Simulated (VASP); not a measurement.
# Single-point calculation of LiH

The run: single-point calculation of LiH (P1, 2 atoms in the cell). Method and program: DFT, plane waves, PAW, settings varied from a PBE run (VASP 6.6.1).

The structure was built on a prototype by a generator.

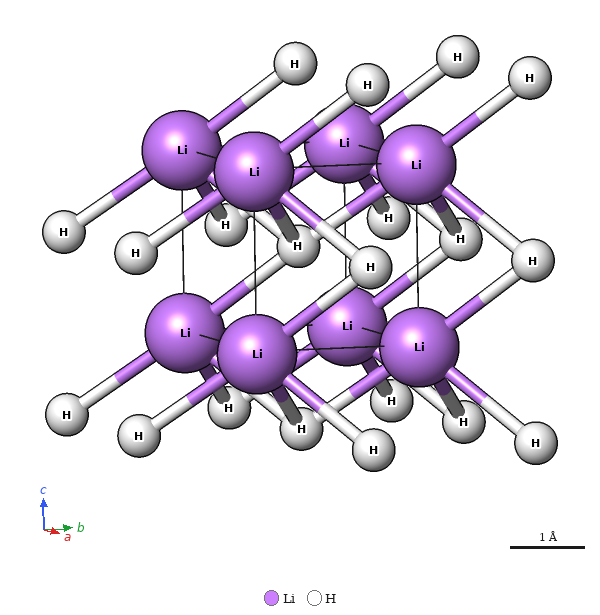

The structure (ball-and-stick view of the cell of the calculation, set on other vectors, seen slightly off an axis; neighbours outside the cell are drawn fainter). An atom can appear more than once, as a periodic image.

Summary

```csv
quantity,value
outcome,converged
space group (tolerance 0.01 Å),P1 (1)
electrons treated,4
free energy,−5.6612 eV
Fermi energy,3.886 eV
band gap,0.78 eV
pressure,0.67 GPa
largest force (length of the vector),0.005 eV/Å
hardware,"1 CPU thread, shared host"
wall time,6.1 s
peak memory,0.13 GiB
```

Settings noted for this run: NBANDS changed; BMIX = 3.0.

INCAR
```
ENCUT = 520.000000
SIGMA = 0.020000
EDIFF = 1.00e-07
GGA = PE
PREC = Accurate
IBRION = -1
ISIF = 2
ISMEAR = -1
NELM = 120
NSW = 0
LASPH = .TRUE.
LCHARG = .FALSE.
LWAVE = .FALSE.
LREAL = .FALSE.
NBANDS = 3
BMIX = 3.0
```

KPOINTS
```
KPOINTS created by Atomic Simulation Environment
0
Gamma
8 8 8
0 0 0
```

POSCAR
```
Li H
 1.0000000000000000
     2.5091000000000001    0.0855000000000000   -0.0250000000000000
     0.0855000000000000    2.4590999999999998    0.0516000000000000
    -0.0250000000000000    0.0516000000000000    2.5121000000000002
 Li  H
   1   1
Cartesian
 -0.0094626700000000  0.0687763500000000  2.4743886500000003
  1.2629678700000002  1.3044789900000000  1.2697196400000001
```

Launch command:
```bash
mpirun -np 1 vasp_std
```

OSZICAR
```
N       E                     dE             d eps       ncg     rms          rms(c)
DAV:   1     0.378395656703E+01    0.37840E+01   -0.13297E+03  1569   0.120E+03
DAV:   2    -0.537218017737E+01   -0.91561E+01   -0.81205E+01  1935   0.147E+02
DAV:   3    -0.591063644027E+01   -0.53846E+00   -0.53846E+00  2334   0.355E+01
DAV:   4    -0.592865125049E+01   -0.18015E-01   -0.18015E-01  2091   0.644E+00
DAV:   5    -0.592885929297E+01   -0.20804E-03   -0.20804E-03  2370   0.610E-01    0.283E+00
DAV:   6    -0.580792839442E+01    0.12093E+00   -0.40436E-02  1692   0.176E+00    0.200E+00
DAV:   7    -0.565238342644E+01    0.15554E+00   -0.37786E-01  1665   0.556E+00    0.633E-01
DAV:   8    -0.566165348348E+01   -0.92701E-02   -0.45454E-02  2256   0.280E+00    0.205E-01
DAV:   9    -0.566084753714E+01    0.80595E-03   -0.36960E-03  1797   0.621E-01    0.818E-02
DAV:  10    -0.566119279529E+01   -0.34526E-03   -0.52103E-04  1908   0.357E-01    0.189E-02
DAV:  11    -0.566120145153E+01   -0.86562E-05   -0.27358E-05  1896   0.866E-02    0.888E-03
DAV:  12    -0.566120046684E+01    0.98469E-06   -0.36930E-06  1836   0.371E-02    0.170E-03
DAV:  13    -0.566120079640E+01   -0.32957E-06   -0.36460E-07  2124   0.104E-02    0.111E-03
DAV:  14    -0.566120091929E+01   -0.12288E-06   -0.82617E-08   849   0.516E-03    0.712E-04
DAV:  15    -0.566120086665E+01    0.52639E-07   -0.25171E-08   828   0.225E-03
   1 F= -.56612009E+01 E0= -.56612009E+01  d E =-.130631E-10
```

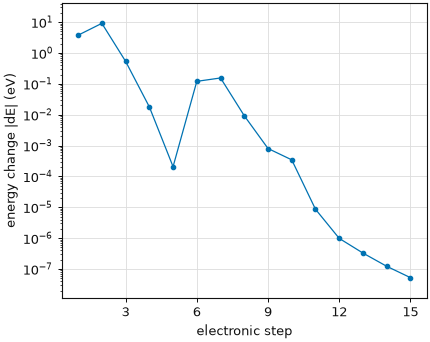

Convergence of the self-consistent field: energy change |dE| against the electronic step. It takes 15 electronic steps. The density is held fixed in the first few steps, and dE rises again when its update begins.

Parts of OUTCAR
```
k-points           NKPTS =    260   k-points in BZ     NKDIM =    260   number of bands    NBANDS=      3

   NELECT =       4.0000    total number of electrons

   dimension x,y,z NGX =    20 NGY =   18 NGZ =   20
   dimension x,y,z NGXF=    40 NGYF=   36 NGZF=   40

  energy-cutoff  :      520.00
  volume of cell :       15.47
      direct lattice vectors                 reciprocal lattice vectors
     2.509100000  0.085500000 -0.025000000     0.399067562 -0.013964460  0.004258292
     0.085500000  2.459100000  0.051600000    -0.013964460  0.407316842 -0.008505498
    -0.025000000  0.051600000  2.512100000     0.004258292 -0.008505498  0.398290411

 k-points in reciprocal lattice and weights: KPOINTS created by Atomic Simulation Env
   0.00000000  0.00000000  0.00000000       0.002
   0.12500000 -0.00000000 -0.00000000       0.004
   0.25000000 -0.00000000 -0.00000000       0.004
   0.37500000  0.00000000  0.00000000       0.004
   0.50000000 -0.00000000 -0.00000000       0.002
  -0.00000000  0.12500000  0.00000000       0.004
   0.12500000  0.12500000 -0.00000000       0.004
   0.25000000  0.12500000 -0.00000000       0.004
   0.37500000  0.12500000 -0.00000000       0.004
   0.50000000  0.12500000 -0.00000000       0.004
  -0.37500000  0.12500000  0.00000000       0.004
  -0.25000000  0.12500000  0.00000000       0.004
  -0.12500000  0.12500000  0.00000000       0.004
  -0.00000000  0.25000000  0.00000000       0.004
   0.12500000  0.25000000  0.00000000       0.004
   0.25000000  0.25000000 -0.00000000       0.004
   0.37500000  0.25000000 -0.00000000       0.004
   0.50000000  0.25000000 -0.00000000       0.004
  -0.37500000  0.25000000  0.00000000       0.004
  -0.25000000  0.25000000  0.00000000       0.004
  -0.12500000  0.25000000  0.00000000       0.004
  -0.00000000  0.37500000  0.00000000       0.004
   0.12500000  0.37500000  0.00000000       0.004
   0.25000000  0.37500000  0.00000000       0.004
   0.37500000  0.37500000  0.00000000       0.004
   0.50000000  0.37500000 -0.00000000       0.004
  -0.37500000  0.37500000  0.00000000       0.004
  -0.25000000  0.37500000  0.00000000       0.004
  -0.12500000  0.37500000  0.00000000       0.004
  -0.00000000  0.50000000  0.00000000       0.002
   0.12500000  0.50000000  0.00000000       0.004
   0.25000000  0.50000000  0.00000000       0.004
   0.37500000  0.50000000  0.00000000       0.004
   0.50000000  0.50000000 -0.00000000       0.002
   0.00000000  0.00000000  0.12500000       0.004
   0.12500000  0.00000000  0.12500000       0.004
   0.25000000 -0.00000000  0.12500000       0.004
   0.37500000  0.00000000  0.12500000       0.004
   0.50000000 -0.00000000  0.12500000       0.004
  -0.37500000 -0.00000000  0.12500000       0.004
  -0.25000000 -0.00000000  0.12500000       0.004
  -0.12500000 -0.00000000  0.12500000       0.004
  -0.00000000  0.12500000  0.12500000       0.004
   0.12500000  0.12500000  0.12500000       0.004
   0.25000000  0.12500000  0.12500000       0.004
   0.37500000  0.12500000  0.12500000       0.004
   0.50000000  0.12500000  0.12500000       0.004
  -0.37500000  0.12500000  0.12500000       0.004
  -0.25000000  0.12500000  0.12500000       0.004
  -0.12500000  0.12500000  0.12500000       0.004
  -0.00000000  0.25000000  0.12500000       0.004
   0.12500000  0.25000000  0.12500000       0.004
   0.25000000  0.25000000  0.12500000       0.004
   0.37500000  0.25000000  0.12500000       0.004
   0.50000000  0.25000000  0.12500000       0.004
  -0.37500000  0.25000000  0.12500000       0.004
  -0.25000000  0.25000000  0.12500000       0.004
  -0.12500000  0.25000000  0.12500000       0.004
  -0.00000000  0.37500000  0.12500000       0.004
   0.12500000  0.37500000  0.12500000       0.004
   0.25000000  0.37500000  0.12500000       0.004
   0.37500000  0.37500000  0.12500000       0.004
   0.50000000  0.37500000  0.12500000       0.004
  -0.37500000  0.37500000  0.12500000       0.004
  -0.25000000  0.37500000  0.12500000       0.004
  -0.12500000  0.37500000  0.12500000       0.004
  -0.00000000  0.50000000  0.12500000       0.004
   0.12500000  0.50000000  0.12500000       0.004
   0.25000000  0.50000000  0.12500000       0.004
   0.37500000  0.50000000  0.12500000       0.004
   0.50000000  0.50000000  0.12500000       0.004
  -0.37500000  0.50000000  0.12500000       0.004
  -0.25000000  0.50000000  0.12500000       0.004
  -0.12500000  0.50000000  0.12500000       0.004
   0.00000000 -0.37500000  0.12500000       0.004
   0.12500000 -0.37500000  0.12500000       0.004
   0.25000000 -0.37500000  0.12500000       0.004
   0.37500000 -0.37500000  0.12500000       0.004
   0.50000000 -0.37500000  0.12500000       0.004
  -0.37500000 -0.37500000  0.12500000       0.004
  -0.25000000 -0.37500000  0.12500000       0.004
  -0.12500000 -0.37500000  0.12500000       0.004
   0.00000000 -0.25000000  0.12500000       0.004
   0.12500000 -0.25000000  0.12500000       0.004
   0.25000000 -0.25000000  0.12500000       0.004
   0.37500000 -0.25000000  0.12500000       0.004
   0.50000000 -0.25000000  0.12500000       0.004
  -0.37500000 -0.25000000  0.12500000       0.004
  -0.25000000 -0.25000000  0.12500000       0.004
  -0.12500000 -0.25000000  0.12500000       0.004
   0.00000000 -0.12500000  0.12500000       0.004
   0.12500000 -0.12500000  0.12500000       0.004
   0.25000000 -0.12500000  0.12500000       0.004
   0.37500000 -0.12500000  0.12500000       0.004
   0.50000000 -0.12500000  0.12500000       0.004
  -0.37500000 -0.12500000  0.12500000       0.004
  -0.25000000 -0.12500000  0.12500000       0.004
  -0.12500000 -0.12500000  0.12500000       0.004
   0.00000000  0.00000000  0.25000000       0.004
   0.12500000  0.00000000  0.25000000       0.004
   0.25000000  0.00000000  0.25000000       0.004
   0.37500000  0.00000000  0.25000000       0.004
   0.50000000 -0.00000000  0.25000000       0.004
  -0.37500000 -0.00000000  0.25000000       0.004
  -0.25000000 -0.00000000  0.25000000       0.004
  -0.12500000  0.00000000  0.25000000       0.004
  -0.00000000  0.12500000  0.25000000       0.004
   0.12500000  0.12500000  0.25000000       0.004
   0.25000000  0.12500000  0.25000000       0.004
   0.37500000  0.12500000  0.25000000       0.004
   0.50000000  0.12500000  0.25000000       0.004
  -0.37500000  0.12500000  0.25000000       0.004
  -0.25000000  0.12500000  0.25000000       0.004
  -0.12500000  0.12500000  0.25000000       0.004
  -0.00000000  0.25000000  0.25000000       0.004
   0.12500000  0.25000000  0.25000000       0.004
   0.25000000  0.25000000  0.25000000       0.004
   0.37500000  0.25000000  0.25000000       0.004
   0.50000000  0.25000000  0.25000000       0.004
  -0.37500000  0.25000000  0.25000000       0.004
  -0.25000000  0.25000000  0.25000000       0.004
  -0.12500000  0.25000000  0.25000000       0.004
  -0.00000000  0.37500000  0.25000000       0.004
   0.12500000  0.37500000  0.25000000       0.004
   0.25000000  0.37500000  0.25000000       0.004
   0.37500000  0.37500000  0.25000000       0.004
   0.50000000  0.37500000  0.25000000       0.004
  -0.37500000  0.37500000  0.25000000       0.004
  -0.25000000  0.37500000  0.25000000       0.004
  -0.12500000  0.37500000  0.25000000       0.004
  -0.00000000  0.50000000  0.25000000       0.004
   0.12500000  0.50000000  0.25000000       0.004
   0.25000000  0.50000000  0.25000000       0.004
   0.37500000  0.50000000  0.25000000       0.004
   0.50000000  0.50000000  0.25000000       0.004
  -0.37500000  0.50000000  0.25000000       0.004
  -0.25000000  0.50000000  0.25000000       0.004
  -0.12500000  0.50000000  0.25000000       0.004
   0.00000000 -0.37500000  0.25000000       0.004
   0.12500000 -0.37500000  0.25000000       0.004
   0.25000000 -0.37500000  0.25000000       0.004
   0.37500000 -0.37500000  0.25000000       0.004
   0.50000000 -0.37500000  0.25000000       0.004
  -0.37500000 -0.37500000  0.25000000       0.004
  -0.25000000 -0.37500000  0.25000000       0.004
  -0.12500000 -0.37500000  0.25000000       0.004
   0.00000000 -0.25000000  0.25000000       0.004
   0.12500000 -0.25000000  0.25000000       0.004
   0.25000000 -0.25000000  0.25000000       0.004
   0.37500000 -0.25000000  0.25000000       0.004
   0.50000000 -0.25000000  0.25000000       0.004
  -0.37500000 -0.25000000  0.25000000       0.004
  -0.25000000 -0.25000000  0.25000000       0.004
  -0.12500000 -0.25000000  0.25000000       0.004
   0.00000000 -0.12500000  0.25000000       0.004
   0.12500000 -0.12500000  0.25000000       0.004
   0.25000000 -0.12500000  0.25000000       0.004
   0.37500000 -0.12500000  0.25000000       0.004
   0.50000000 -0.12500000  0.25000000       0.004
  -0.37500000 -0.12500000  0.25000000       0.004
  -0.25000000 -0.12500000  0.25000000       0.004
  -0.12500000 -0.12500000  0.25000000       0.004
   0.00000000 -0.00000000  0.37500000       0.004
   0.12500000  0.00000000  0.37500000       0.004
   0.25000000 -0.00000000  0.37500000       0.004
   0.37500000  0.00000000  0.37500000       0.004
   0.50000000  0.00000000  0.37500000       0.004
  -0.37500000 -0.00000000  0.37500000       0.004
  -0.25000000 -0.00000000  0.37500000       0.004
  -0.12500000 -0.00000000  0.37500000       0.004
  -0.00000000  0.12500000  0.37500000       0.004
   0.12500000  0.12500000  0.37500000       0.004
   0.25000000  0.12500000  0.37500000       0.004
   0.37500000  0.12500000  0.37500000       0.004
   0.50000000  0.12500000  0.37500000       0.004
  -0.37500000  0.12500000  0.37500000       0.004
  -0.25000000  0.12500000  0.37500000       0.004
  -0.12500000  0.12500000  0.37500000       0.004
  -0.00000000  0.25000000  0.37500000       0.004
   0.12500000  0.25000000  0.37500000       0.004
   0.25000000  0.25000000  0.37500000       0.004
   0.37500000  0.25000000  0.37500000       0.004
   0.50000000  0.25000000  0.37500000       0.004
  -0.37500000  0.25000000  0.37500000       0.004
  -0.25000000  0.25000000  0.37500000       0.004
  -0.12500000  0.25000000  0.37500000       0.004
  -0.00000000  0.37500000  0.37500000       0.004
   0.12500000  0.37500000  0.37500000       0.004
   0.25000000  0.37500000  0.37500000       0.004
   0.37500000  0.37500000  0.37500000       0.004
   0.50000000  0.37500000  0.37500000       0.004
  -0.37500000  0.37500000  0.37500000       0.004
  -0.25000000  0.37500000  0.37500000       0.004
  -0.12500000  0.37500000  0.37500000       0.004
  -0.00000000  0.50000000  0.37500000       0.004
   0.12500000  0.50000000  0.37500000       0.004
   0.25000000  0.50000000  0.37500000       0.004
   0.37500000  0.50000000  0.37500000       0.004
   0.50000000  0.50000000  0.37500000       0.004
  -0.37500000  0.50000000  0.37500000       0.004
  -0.25000000  0.50000000  0.37500000       0.004
  -0.12500000  0.50000000  0.37500000       0.004
   0.00000000 -0.37500000  0.37500000       0.004
   0.12500000 -0.37500000  0.37500000       0.004
   0.25000000 -0.37500000  0.37500000       0.004
   0.37500000 -0.37500000  0.37500000       0.004
   0.50000000 -0.37500000  0.37500000       0.004
  -0.37500000 -0.37500000  0.37500000       0.004
  -0.25000000 -0.37500000  0.37500000       0.004
  -0.12500000 -0.37500000  0.37500000       0.004
   0.00000000 -0.25000000  0.37500000       0.004
   0.12500000 -0.25000000  0.37500000       0.004
   0.25000000 -0.25000000  0.37500000       0.004
   0.37500000 -0.25000000  0.37500000       0.004
   0.50000000 -0.25000000  0.37500000       0.004
  -0.37500000 -0.25000000  0.37500000       0.004
  -0.25000000 -0.25000000  0.37500000       0.004
  -0.12500000 -0.25000000  0.37500000       0.004
   0.00000000 -0.12500000  0.37500000       0.004
   0.12500000 -0.12500000  0.37500000       0.004
   0.25000000 -0.12500000  0.37500000       0.004
   0.37500000 -0.12500000  0.37500000       0.004
   0.50000000 -0.12500000  0.37500000       0.004
  -0.37500000 -0.12500000  0.37500000       0.004
  -0.25000000 -0.12500000  0.37500000       0.004
  -0.12500000 -0.12500000  0.37500000       0.004
   0.00000000  0.00000000  0.50000000       0.002
   0.12500000 -0.00000000  0.50000000       0.004
   0.25000000  0.00000000  0.50000000       0.004
   0.37500000  0.00000000  0.50000000       0.004
   0.50000000  0.00000000  0.50000000       0.002
  -0.00000000  0.12500000  0.50000000       0.004
   0.12500000  0.12500000  0.50000000       0.004
   0.25000000  0.12500000  0.50000000       0.004
   0.37500000  0.12500000  0.50000000       0.004
   0.50000000  0.12500000  0.50000000       0.004
  -0.37500000  0.12500000  0.50000000       0.004
  -0.25000000  0.12500000  0.50000000       0.004
  -0.12500000  0.12500000  0.50000000       0.004
  -0.00000000  0.25000000  0.50000000       0.004
   0.12500000  0.25000000  0.50000000       0.004
   0.25000000  0.25000000  0.50000000       0.004
   0.37500000  0.25000000  0.50000000       0.004
   0.50000000  0.25000000  0.50000000       0.004
  -0.37500000  0.25000000  0.50000000       0.004
  -0.25000000  0.25000000  0.50000000       0.004
  -0.12500000  0.25000000  0.50000000       0.004
  -0.00000000  0.37500000  0.50000000       0.004
   0.12500000  0.37500000  0.50000000       0.004
   0.25000000  0.37500000  0.50000000       0.004
   0.37500000  0.37500000  0.50000000       0.004
   0.50000000  0.37500000  0.50000000       0.004
  -0.37500000  0.37500000  0.50000000       0.004
  -0.25000000  0.37500000  0.50000000       0.004
  -0.12500000  0.37500000  0.50000000       0.004
  -0.00000000  0.50000000  0.50000000       0.002
   0.12500000  0.50000000  0.50000000       0.004
   0.25000000  0.50000000  0.50000000       0.004
   0.37500000  0.50000000  0.50000000       0.004
   0.50000000  0.50000000  0.50000000       0.002

 E-fermi :   3.8859

 k-point     1 :       0.0000    0.0000    0.0000
  band No.  band energies     occupation
      1     -44.4950      2.00000
      2      -5.2718      2.00000
      3      15.2404      0.00000

 k-point     2 :       0.1250   -0.0000   -0.0000
  band No.  band energies     occupation
      1     -44.4873      2.00000
      2      -5.0407      2.00000
      3      11.8956      0.00000

 k-point     3 :       0.2500   -0.0000   -0.0000
  band No.  band energies     occupation
      1     -44.4687      2.00000
      2      -4.3939      2.00000
      3       8.1504      0.00000

 k-point     4 :       0.3750    0.0000    0.0000
  band No.  band energies     occupation
      1     -44.4500      2.00000
      2      -3.5425      2.00000
      3       5.4057      0.00000

 k-point     5 :       0.5000   -0.0000   -0.0000
  band No.  band energies     occupation
      1     -44.4424      2.00000
      2      -3.0772      2.00000
      3       4.3074      0.00000

 [... the levels of 254 k-points are left out ...]

 k-point   260 :       0.5000    0.5000    0.5000
  band No.  band energies     occupation
      1     -44.3445      2.00000
      2       3.5031      2.00000
      3       9.3871      0.00000

  Total       -0.0658480      0.3565122     -0.0973924      0.1304486      0.0682793     -0.0121804
  in kB       -6.8182645     36.9152249    -10.0845436     13.5073623      7.0700077     -1.2612264
  external PRESSURE =       6.6708056 kB  Pullay stress =       0.0000000 kB

 POSITION                                       TOTAL-FORCE (eV/Angst)
 -----------------------------------------------------------------------------------
     -0.00946      0.06878      2.47439         0.003789      0.000882      0.002665
      1.26297      1.30448      1.26972        -0.003789     -0.000882     -0.002665
 -----------------------------------------------------------------------------------
    total drift:                               -0.000311     -0.000292     -0.000114

  FREE ENERGIE OF THE ION-ELECTRON SYSTEM (eV)
  ---------------------------------------------------
  free  energy   TOTEN  =        -5.6612008666 eV

  energy  without entropy=       -5.6612008666  energy(sigma->0) =       -5.66120087
```

Hardware used: one MPI rank of Intel Xeon Platinum 8488C. The machine was shared with other jobs.
